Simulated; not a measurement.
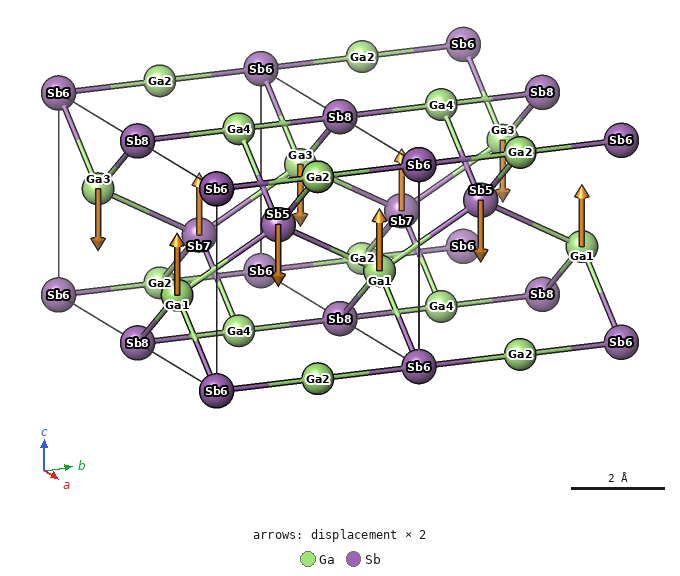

A relaxation of crystalline GaSb (a generated structure, set up in Pmma) (coarse preliminary run). The starting structure is drawn; orange arrows show the displacements (the part carried along by the change of the cell is left out), 2 times their true length.

The picture is a ball-and-stick view of the cell of the calculation, repeated 1 × 2 × 1 with one cell outlined, seen slightly off an axis.

All numbers below come from DFT PBE, scalar-relativistic, plane waves, PAW.

Input
```yaml
crystal:
  lattice:
    - [8.37021918, 0.0, 0.0]
    - [0.0, 4.76589344, 0.0]
    - [0.0, 0.0, 4.51265504]
  atoms:
    - { symbol: Ga, position: [0.75, 0.0, 0.35540738] }
    - { symbol: Ga, position: [0.0, 0.5, 0.0] }
    - { symbol: Ga, position: [0.25, 0.0, 0.64459262] }
    - { symbol: Ga, position: [0.5, 0.5, 0.0] }
    - { symbol: Sb, position: [0.75, 0.5, 0.64459262] }
    - { symbol: Sb, position: [0.0, 0.0, 0.0] }
    - { symbol: Sb, position: [0.25, 0.5, 0.35540738] }
    - { symbol: Sb, position: [0.5, 0.0, 0.0] }
basis:
  ecutwfc: 420
kpoints:
  mp_grid: { grid: [2, 4, 4] }
hamiltonian:
  xc: pbe
scf:
  occupations: { method: gaussian, width: 0.1 }
  lower_state_search: "off"
output:
  forces: true
  stress: true
  eigenvalues: true
relax:
  adjacent_minimum: "off"
  f_tol: 0.04
  max_steps: 70
  cell: { stress_tol: 0.4 }
```

Run as
```bash
dft run input.yaml --threads 1 --pin off --max-ram 2560MiB --backend cpu --events-out ev --progress --plain --runs-dir out
```

### What happened in the run?

The largest moves relative to the cell, 0.70 Å, are those of Ga1, Ga3, Sb5 and Sb7. Ga1 goes along +c. Largest moves by element: Ga 0.70 Å, Sb 0.70 Å. The volume changes by +7.4 %, with a 8.370 → 6.882 Å (−17.8 %), b 4.766 → 5.769 Å (+21.1 %), c 4.513 → 4.868 Å (+7.9 %). Near-neighbour distances that change, for instance: Ga1–Sb6 3.583 → 2.980 Å, Ga2–Sb6 2.383 → 2.885 Å, Ga1–Sb6 (another image) 2.636 → 2.981 Å, Ga1–Sb5 2.717 → 2.885 Å. New near contacts form: Ga1–Sb6 (3.58 → 2.98 Å), Ga1–Sb8 (3.58 → 2.98 Å), Ga2–Sb5 (3.58 → 2.98 Å), Ga2–Sb7 (3.58 → 2.98 Å). Among the angles between lasting bonds that change: Sb5–Ga1–Sb5 122.6° → 180.0°, Ga1–Sb5–Ga1 122.6° → 180.0°, Sb6–Ga1–Sb8 105.1° → 70.5°. The space group (tolerance 0.01 Å) goes from Pmma (No. 51) to Immm (No. 71). Over 18 accepted moves (24 points after the start) the energy falls by 495 meV per atom. Largest force component: 1.4 eV/Å at the start, 0.0011 eV/Å at the end. Pressure: 16.76 GPa at the start and 0.04 GPa at the end. The line search rejected the trial steps at points 11, 12, 18 of the run, counted from 0. At 3 points the geometry stayed and the basis and grid were re-selected for the new cell (energy shift of 7.5 meV per atom at most each time).

Limits of the set-up: the k-point mesh may be coarse for a cell with partly filled bands.

Timing: the PBE cell relaxation behind this (8 atoms in its input) took 6.7 min of wall time on one thread of Arm Neoverse V2, with a peak memory of 0.67 GiB. The host was shared, and the program was a development build.
